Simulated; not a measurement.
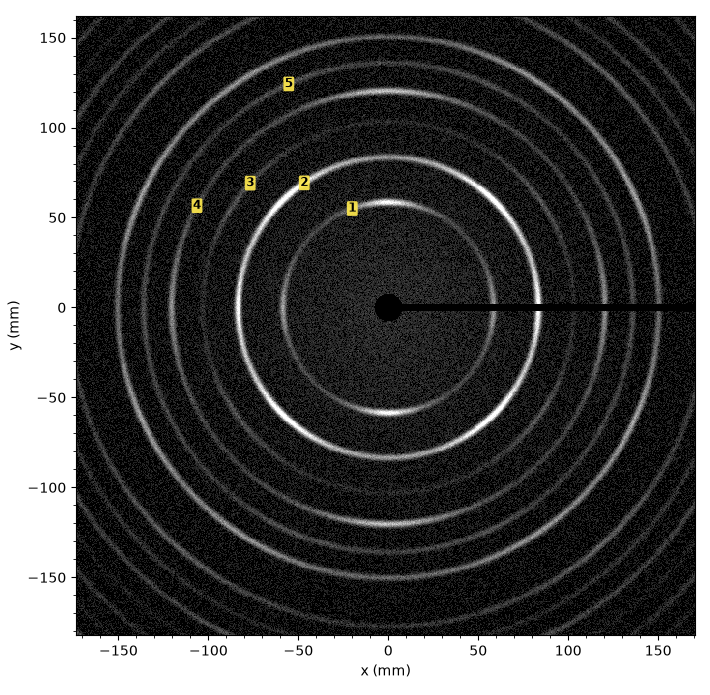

Simulated X-ray powder rings on a flat area detector normal to the beam: λ = 0.4959 Å, sample-to-detector distance 370 mm, axes in mm from the beam centre, for a sample with fibre texture (March–Dollase model, fibre axis vertical in the picture). Kinematic intensities with B = 0.5 Å² for all atoms, without absorption; brightness goes as intensity to the power 0.5, clipped at the top, with counting noise. Reflections closer than the ring width show as one ring.

The sample is ScRu, space group Pm-3m, a = 3.165 Å, b = 3.165 Å, c = 3.165 Å, α = 90.00°, β = 90.00°, γ = 90.00°. It is based on the input geometry of an electronic-structure calculation (not necessarily at equilibrium).

Measure the numbered rings and index them.

```tsv
ring	radius	2θ (°)	d (Å)	hkl
1	58.5 mm	8.99	3.17	100
2	83.5 mm	12.72	2.24	110
3	103.3 mm	15.60	1.827	111
4	120.4 mm	18.03	1.583	200
5	136.0 mm	20.18	1.415	210
```

Which lattice planes lie preferentially normal to the fibre axis?

The (2 0 0) planes: ring 4 is concentrated at the top and bottom of the pattern (March parameter 0.35).

Cost: the PBEsol single point behind this (2 atoms in its input) took 0.96 s (wall time) on 4 threads (processor not recorded). The program was a development build.
